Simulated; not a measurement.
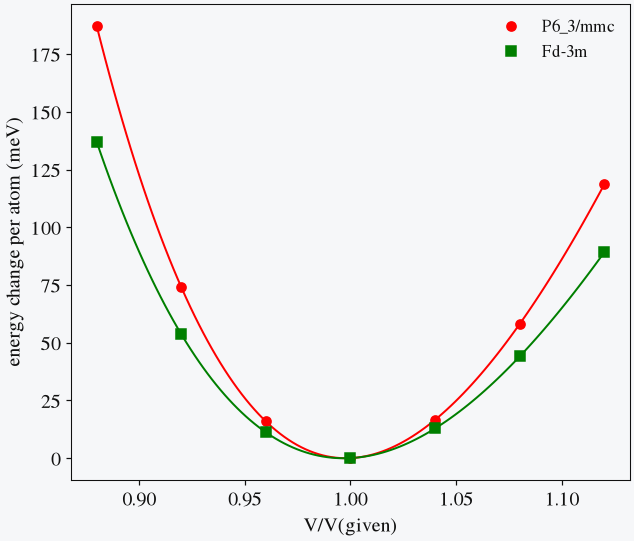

Plotted: energy change per atom against V/V(given), with one curve for each structure, for Pt. Each energy curve has its own zero, so the curves don't rank the structures.

Computed with an electronic-structure code: plane-wave DFT, scalar-relativistic PAW made under PBE with cores redone for the functional, no dispersion; the given relaxed cell is scaled uniformly, energy at zero smearing counts from the unscaled cell, pressure at the given Fermi-Dirac smearing is positive in compression. Level: BLYP, no spin polarisation.

wave cutoff 420 eV; smearing width 0.1 eV.

Settings that differ: P6_3/mmc: k mesh 14×14×7; Fd-3m: k mesh 10×10×10; V(given) differs: P6_3/mmc 16.78 Å³/atom, Fd-3m 25.57 Å³/atom.

The numbers behind the figure:

P6_3/mmc:
```tsv
V/V(given)	energy change per atom (meV)
0.88	187
0.92	74
0.96	16
1.00	0
1.04	17
1.08	58
1.12	119
```

Fd-3m:
```tsv
V/V(given)	energy change per atom (meV)
0.88	137
0.92	54
0.96	11
1.00	0
1.04	13
1.08	44
1.12	89
```

Time and hardware: 14 timed runs behind this (BLYP equation of state; inputs of 2 atoms) took 0.83 to 1.7 s of wall time each (median 1.3 s), on 2 threads of Arm Neoverse V1 (where recorded). Some hosts were shared, and the program was a development build.
